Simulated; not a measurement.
# Run report: BN, band-structure calculation

BN (Fm-3m, 2 atoms in the cell), computed with DFT, PBE, plane waves, PAW, no spin polarisation.

The structure was built on a prototype by a generator. The geometry comes from this level: r2SCAN (a point of a series of strains). It belongs to a series of runs on one base structure; here: hydrostatic strain -2.2%. Figures and captions count atoms from 1; the log counts them from 0 in places.

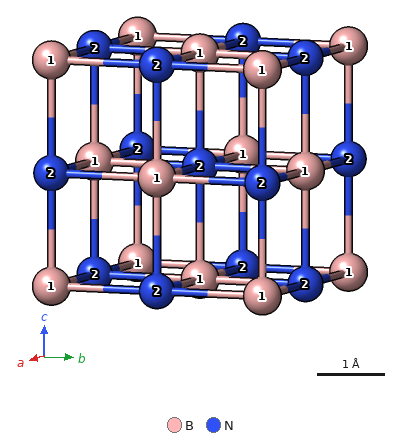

Figure 1. The input geometry (ball-and-stick view of the cell 4 times as large as that of the calculation, set on its symmetry axes, seen slightly off an axis; atoms are numbered from 1 in the order of the input).

### Results in brief

- outcome: converged
- space group (tolerance 0.01 Å): Fm-3m (225)
- electrons treated: 8
- free energy: −538.6913 eV
- Fermi energy: 16.796 eV
- gap on the k-point mesh: 1.72 eV
- pressure: 33.99 GPa
- largest force (length of the vector): under 0.001 eV/Å
- hardware: 4 threads of an Arm (aarch64) CPU, shared host
- peak memory: 0.25 GiB

### Remarks

The cell is under a pressure of 34 GPa at this level, so it is not at its volume of zero pressure.

### The input
```yaml
crystal:
  lattice:
    - [0.0, 1.7072431818, 1.7072431818]
    - [1.7072431818, 0.0, 1.7072431818]
    - [1.7072431818, 1.7072431818, 0.0]
  atoms:
    - { symbol: B, position: [0.0, 0.0, 0.0] }
    - { symbol: "N", position: [0.5, 0.5, 0.5] }
kpoints:
  mp_grid: { grid: [12, 12, 12] }
  band_path:
    path:
      - [0.0, 0.0, 0.0]
      - [0.5, 0.0, 0.5]
      - [0.625, 0.25, 0.625]
      - [0.375, 0.375, 0.75]
      - [0.5, 0.5, 0.5]
      - [0.5, 0.25, 0.75]
      - [0.0, 0.1666666667, -0.1666666667]
    npoints: 1
hamiltonian:
  xc: pbe
scf:
  occupations: { method: fermi_dirac, width: 0.02 }
  n_extra_bands: 4
output:
  forces: true
  stress: true
  eigenvalues: true
  write_density: true
  write_potential: true
  elf: true
  volumetric_format: npy
```

Run as:
```bash
dft run input.yaml --threads 4 --pin off --max-ram 3686MiB --backend cpu --events-out ev --progress --plain --runs-dir out
```

### What the program printed
```
scf.n_extra_bands = 4 over 4 filled bands (N_el = 8.0): the run solves 8 bands
Engine: dft, aarch64-unknown-linux-gnu
Pseudopotentials: kind: paw
Pseudopotential: B, paw, valence charge 3, recommended cutoff 420 eV (normal), B.paw
Pseudopotential: N, paw, valence charge 5, recommended cutoff 420 eV (normal), N.paw
Functional definition: PBE
  parameter kappa = 0.804
  parameter beta = 0.06672455060314922
  exchange = pbe_x(kappa = kappa, mu = beta*pi^2/3)
  correlation = pbe_c(beta = beta)
Crystal: 2 atoms, lattice volume = 9.952 Å³
Basis set: ecut = 420 eV, 181 PW (Γ), exchange–correlation on 36×36×36 points (8 copies of the dense FFT grid, shifted against one another)
Bands: 8, of which v1, the nominal top of the filled ones, is band 4 counted from 1 (3 counted from 0)
Symmetry: 48 space group operations
Space group: Fm-3m (ITA 225), of the structure as read, at distance tolerance 2.2e-5 Å
k-points: 72 of 1728
Non-local potential: B, projectors of the file, l = 0: 2, l = 1: 2, l = 2: 1
Non-local potential: N, projectors of the file, l = 0: 2, l = 1: 2, l = 2: 1
PAW form: soft (Blöchl's): semilocal exchange-correlation on the pseudo side does not see the compensation charge
PAW one-centre angular grid: B, 110 points (default); XC on 64 Gauss nodes
PAW one-centre angular grid: N, 110 points (default); XC on 64 Gauss nodes
Initial density: superposition of atomic densities (neutral atoms: chi_scale 0, normalization atom), corrected by the library's trained network
Initial wavefunctions: pseudopotential atomic-orbital guess
Functional: x = pbe(κ = 0.804, μ = 0.2195149727645171), c = pbe(β = 0.06672455060314922)
SCF iter   1: F=—  HF=-538.695607 eV  |F-HF|=—  |Δ(HF+E_count)|=         —  Δρ=1.61e-2  dr2=2.00e-2  ethr=1.77e-3  ⟨swp⟩=4.7  Hψ=3732  notcnv=0
preconditioner: auto → none  [insulator: Δε(μ)=1.863 eV  Ē_g=19.687 eV  σ=0.020 eV  W_gap=1.00  n_scr=0 (ndim 8)  ℏωp=33.3 eV  f_vac=0.000  D(μ)=0.00/eV (n_scr^D=0)  ε∞_Penn≈3.9]
SCF iter   2: F=—  HF=-538.691668 eV  |F-HF|=—  |Δ(HF+E_count)|=   3.94e-3  Δρ=5.91e-3  dr2=2.70e-3  ethr=2.50e-4  ⟨swp⟩=2.0  Hψ=1370  notcnv=0
SCF iter   3: F=—  HF=-538.691317 eV  |F-HF|=—  |Δ(HF+E_count)|=   3.51e-4  Δρ=6.27e-4  dr2=1.43e-5  ethr=3.38e-5  ⟨swp⟩=2.8  Hψ=1049  notcnv=0
SCF iter   4: F=—  HF=-538.691333 eV  |F-HF|=—  |Δ(HF+E_count)|=   1.59e-5  Δρ=5.97e-5  dr2=2.31e-7  ethr=1.79e-7  ⟨swp⟩=2.5  Hψ=845  notcnv=0
iter 5 did not close the SCF: its close was put off for the readings that it lacked (scf_convergence_deferred on its scf_iter line)
SCF iter   5: F=-538.691333 eV  HF=-538.691333 eV  |F-HF|=2.44e-10  |Δ(HF+E_count)|=   3.46e-8  Δρ=4.57e-6  dr2=8.88e-10  ethr=2.89e-9  ⟨swp⟩=1.7  Hψ=682  notcnv=0
SCF iter   6: F=-538.691333 eV  HF=-538.691333 eV  |F-HF|=1.36e-12  |Δ(HF+E_count)|=  6.25e-10  Δρ=2.12e-7  dr2=1.47e-12  ethr=1.11e-11  ⟨swp⟩=4.2  Hψ=2499  notcnv=0
SCF 1 converged in 6 iterations: F = -538.691333 eV  dr2 = 1.47e-12
  greatest PAW one-centre occupation: 0.792 electrons in one spin orbital (limit 2), on the N atom at site 1 (counted from 0), in its partial waves of l = 0
```

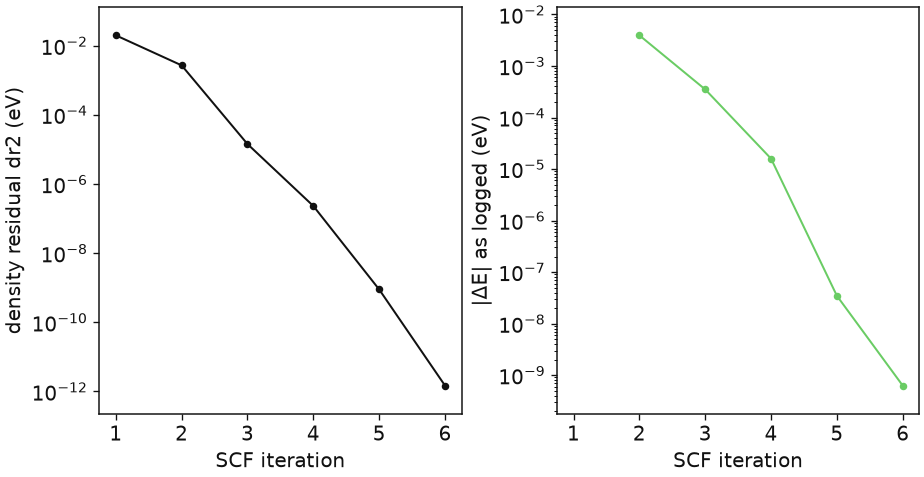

Figure 2. Convergence of the self-consistent field: density residual dr2 and size of the energy change against the SCF iteration. The residual falls at every step.

```
NSCF: frozen V_eff on 7 k-points
SCF converged after 6 iterations
Free energy (F): -538.691333 eV
Harris-Foulkes:  -538.691333 eV  (|F-HF|=1.36e-12)
Internal energy: -538.691333 eV  (E = F + TS)
E sigma→0 (E₀):  -538.691333 eV
Fermi energy:    16.796474 eV
--- Per-component energies (eV) ---
  E_band       = 53.948044
  E_kinetic    = 187.849740
  E_local      = -119.082213  (includes V_loc(G=0)·N_el)
  E_nonlocal   = 56.288017
  E_hartree    = 34.235289
  E_xc         = -94.156181
  E_vxc        = -117.357511  (∫ρ·V_xc dr)
  E_paw        = -206.189965  (= ΣΔE_a)
  E_vpaw       = -22.220662  (= ΣTr[D̂ρ^β])
  E_aug_tail   = 0.000100  (compensation charges beyond the density's cutoff)
  E_ewald      = -397.636121
  E_smearing   = -0.000000  (= −TS)
  E_closure    = 0.000000  (closes the sum)
  Σ components = -538.691333   (vs F -538.691333, Δ=0.00e0)
--- Forces (eV/Å), atoms counted from 1 ---
  atom   1  B     -0.00000000     0.00000000    -0.00000000
  atom   2  N      0.00000000    -0.00000000    -0.00000000
  max |Σ_I F_I| component: 7.43e-30 eV/Å
--- Stress (GPa, compression-positive) ---
       33.988409      -0.000000      -0.000000
        0.000000      33.988409      -0.000000
       -0.000000       0.000000      33.988409
  P = ⅓ Tr σ = 33.9884 GPa (339.884 kbar)
--- Band table (eV; the first three rows and the last of 72) ---
  k-point 0: bands = ["-7.5884", "14.9427", "14.9427", "14.9427", "26.5339", "28.6329", "28.6329", "28.6329"]
  k-point 1: bands = ["-7.3834", "14.0793", "14.9237", "14.9237", "26.6621", "27.9039", "27.9039", "28.5587"]
  k-point 2: bands = ["-6.7732", "11.9075", "14.8917", "14.8917", "26.2427", "26.2427", "26.2485", "28.9718"]
  k-point 71: bands = ["1.2590", "5.7075", "5.7075", "8.6102", "23.6862", "24.2186", "31.0932", "31.0932"]
```

### File bands.tsv
```
# k_distance	band_0	band_1	band_2	band_3	band_4	band_5	band_6	band_7
# fermi_ev = 16.796474
# lock_threshold_ev = 1e-6
# [0, 0, 0] at k_distance = 0.000000
# [0.5, 0, 0.5] at k_distance = 1.840155
# [0.625, 0.25, 0.625] at k_distance = 2.490748
# [0.375, 0.375, 0.75] at k_distance = 3.617609
# [0.5, 0.5, 0.5] at k_distance = 4.744469
# [0.5, 0.25, 0.75] at k_distance = 6.045656
# [0, 0.1666666667, -0.1666666667] at k_distance = 8.736872
# levels_relative_to = fermi_ev
# free_energy_ev = -538.691333
# largest_residual_norms_ev = 9.358e-5 5.072e-4 2.451e-4 2.738e-4 1.291e-3 2.686e-4 6.309e-4 5.129e-4
0.000000	-24.384842	-1.853769	-1.853769	-1.853769	9.737427	11.836457	11.836457	11.836457
1.840155	-15.700437	-13.626808	-6.958249	-6.958249	0.845181	7.828173	14.657712	14.657712
2.490748	-16.013169	-12.311658	-10.357255	-5.629959	2.807678	10.989028	12.381211	15.357732
3.617609	-16.013169	-12.311658	-10.357255	-5.629959	2.807678	10.989028	12.381211	15.357732
4.744469	-18.855111	-14.190123	-1.630122	-1.630122	4.475649	4.475649	6.993642	13.993356
6.045656	-15.537503	-11.088974	-11.088974	-8.186315	6.889753	7.422110	14.296685	14.296685
8.736872	-22.232987	-6.642569	-5.497348	-0.872903	6.001612	7.517506	11.875184	11.950917
```

### File rho_z.tsv
```
# z_ang	rho[e/angstrom^3]
# format = dft-planar-average/11
# lattice	0.000000000	1.707243182	1.707243182
# lattice	1.707243182	0.000000000	1.707243182
# lattice	1.707243182	1.707243182	0.000000000
# sites	2
# site	5	0.000000000	0.000000000	0.000000000
# site	7	1.707243182	1.707243182	1.707243182
0.000000	4.762399e-1
0.134134	4.946093e-1
0.268267	5.469893e-1
0.402401	6.276362e-1
0.536535	7.319432e-1
0.670668	8.532547e-1
0.804802	9.740388e-1
0.938936	1.069850e0
1.073070	1.126224e0
1.207203	1.143930e0
1.341337	1.126224e0
1.475471	1.069850e0
1.609604	9.740388e-1
1.743738	8.532547e-1
1.877872	7.319432e-1
2.012005	6.276362e-1
2.146139	5.469893e-1
2.280273	4.946093e-1
```

### File v_z.tsv
```
# z_ang	v_es[eV]	v_tot[eV]
# format = dft-planar-average/11
# xc	pbe
# density_cutoff_ev	1680
# datasets	B=:simpson_from_first_knot:soft	N=:simpson_from_first_knot:soft
# lattice	0.000000000	1.707243182	1.707243182
# lattice	1.707243182	0.000000000	1.707243182
# lattice	1.707243182	1.707243182	0.000000000
# sites	2
# site	5	0.000000000	0.000000000	0.000000000
# site	7	1.707243182	1.707243182	1.707243182
0.000000	3.953543e-1	-1.248852e1
0.134134	8.455480e-1	-1.209305e1
0.268267	2.035788e0	-1.107769e1
0.402401	3.329172e0	-1.010122e1
0.536535	4.140718e0	-9.715808e0
0.670668	4.226687e0	-1.005116e1
0.804802	3.557305e0	-1.104747e1
0.938936	2.429697e0	-1.239419e1
1.073070	1.431168e0	-1.351233e1
1.207203	1.052306e0	-1.392669e1
1.341337	1.431168e0	-1.351233e1
1.475471	2.429697e0	-1.239419e1
1.609604	3.557305e0	-1.104747e1
1.743738	4.226687e0	-1.005116e1
1.877872	4.140718e0	-9.715808e0
2.012005	3.329172e0	-1.010122e1
2.146139	2.035788e0	-1.107769e1
2.280273	8.455480e-1	-1.209305e1
```

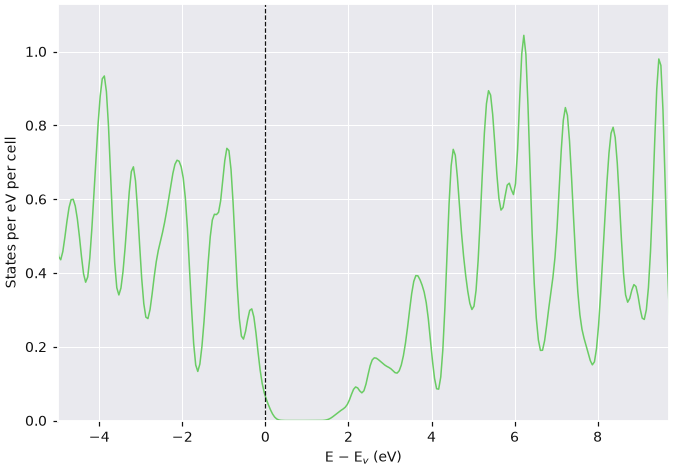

Figure 3. Density of states (the curve is built from the levels of the k mesh with Gaussians 0.3 eV wide, which also blur the band edges), with energies from the valence-band top. There is a gap of 1.72 eV on the k-point mesh. Small ripples come from the finite k-point mesh.

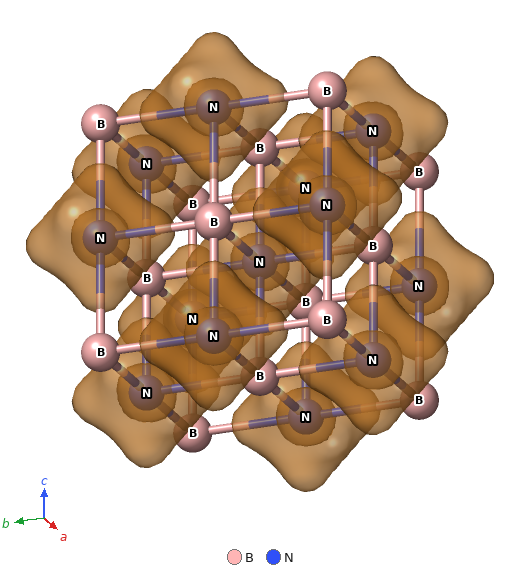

Figure 4. Isosurface of the electron localisation function at 0.65 (orange), seen at an oblique angle. Only the valence region is drawn (cores and ρ < 0.01 e/Å³ removed). Sticks mark near contacts. The outline is the cell set on symmetry axes. Profiles from the grid: B–N (1.71 Å): the ELF peaks at about 0.85 between the atoms (a polar covalent bond). In a PAW calculation such maps are meaningful between the atoms, not at the nuclei.

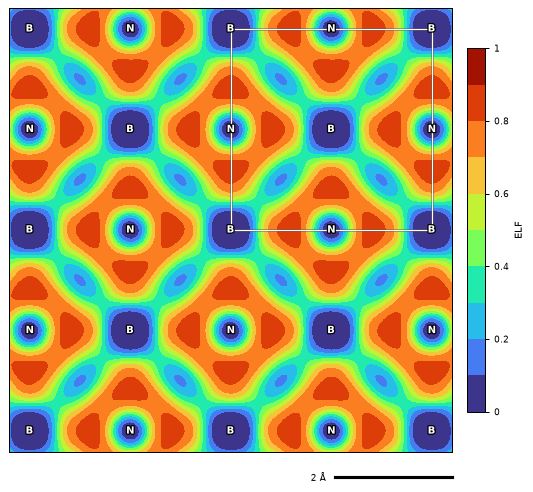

Figure 5. ELF on the (100) plane of the conventional cell. Atoms in the plane: B and N.

Timing: the PBE single point behind this (2 atoms in its input) needed 0.4 s of wall time on 4 threads (processor not recorded). The program was a development build.
